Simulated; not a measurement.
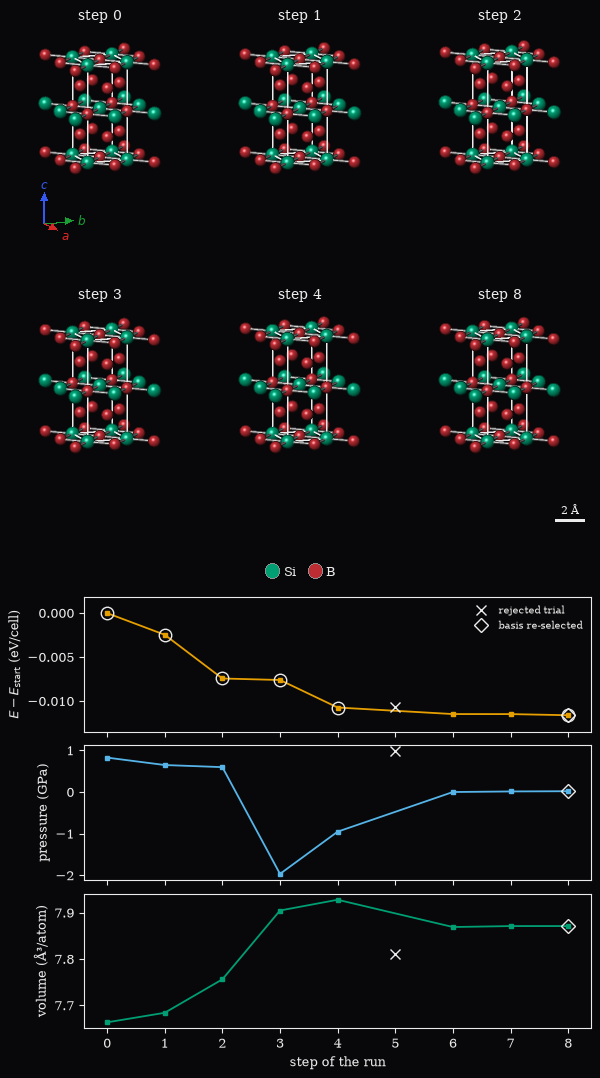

Frames of a relaxation of crystalline SiB3 (built on the TiAl3 (D0_22)_139 type), marked on the history of the run. The picture is a ball-and-stick view of the conventional cell (2 times the calculation's cell), seen slightly off an axis. Lengths and directions refer to the drawn axes.

Case: TiAl3 (D0_22) type (I4/mmm, No. 139).

The calculation used DFT r2SCAN, scalar-relativistic, plane waves, PAW.

Input
```yaml
crystal:
  lattice:
    - [-1.4823547906, 1.4823547906, 3.487593736]
    - [1.4823547906, -1.4823547906, 3.487593736]
    - [1.4823547906, 1.4823547906, -3.487593736]
  atoms:
    - { symbol: Si, position: [0.0, 0.0, 0.0] }
    - { symbol: B, position: [0.5, 0.5, 0.0] }
    - { symbol: B, position: [0.25, 0.75, 0.5] }
    - { symbol: B, position: [0.75, 0.25, 0.5] }
basis:
  ecutwfc: 500
kpoints:
  mp_grid: { grid: [22, 22, 22] }
hamiltonian:
  xc: r2scan
scf:
  occupations: { method: gaussian, width: 0.1 }
output:
  forces: true
  stress: true
  eigenvalues: true
relax:
  adjacent_minimum: "off"
  f_tol: 0.01
  max_steps: 80
  cell: { stress_tol: 0.05 }
```

Run as
```bash
dft run input.yaml --threads 1 --pin off --max-ram 2560MiB --backend cpu --events-out ev --progress --plain --runs-dir out
```

What happens along the run?

Answer. The atoms keep their places relative to the cell (all moves are under 0.005 Å). The volume changes by +2.7 %, with a = b 2.965 → 2.934 Å (−1.0 %), c 6.975 → 7.313 Å (+4.8 %). Among the contacts that change: Si1–B2 2.096 → 2.075 Å. The space group stays I4/mmm (No. 139). Over 6 accepted moves (8 points after the start) the energy falls by 11.6 meV per cell of the calculation. All forces vanish by symmetry, so only the cell relaxes. Pressure: 0.83 GPa at the start and 0.02 GPa at the end. The line search rejected the trial step at point 5 of the run, counted from 0. The SCF was repeated once at an unchanged geometry on a basis and grid sized afresh for the cell, which shifted the energy by 0.1 meV per cell of the calculation at most. From step 0 to 1: volume +0.3 %, energy −2.5 meV per cell of the calculation. From step 1 to 2: volume +0.9 %, energy −5.0 meV per cell of the calculation. From step 2 to 3: volume +1.9 %, energy −0.2 meV per cell of the calculation. From step 3 to 4: volume +0.3 %, energy −3.1 meV per cell of the calculation. From step 4 to 8: volume −0.7 %, energy −0.9 meV per cell of the calculation.

| step | E − E(0), meV/atom | pressure, GPa | volume, Å³/atom | note |
| --- | --- | --- | --- | --- |
| 0 | 0.00 | 0.83 | 7.664 |  |
| 1 | -0.61 | 0.65 | 7.684 |  |
| 2 | -1.86 | 0.60 | 7.756 |  |
| 3 | -1.90 | -1.96 | 7.905 |  |
| 4 | -2.68 | -0.95 | 7.928 |  |
| 5 | -2.66 | 0.98 | 7.811 | rejected |
| 6 | -2.87 | 0.00 | 7.869 |  |
| 7 | -2.87 | 0.02 | 7.871 |  |
| 8 | -2.90 | 0.02 | 7.871 | same geometry, new basis |

Cost: the r2SCAN cell relaxation behind this (4 atoms in its input) took 2.7 min of wall time on one thread of Intel Xeon 6975P-C (Granite Rapids), with a peak memory of 0.86 GiB. The host was shared, so the time is rough. The program was a development build.
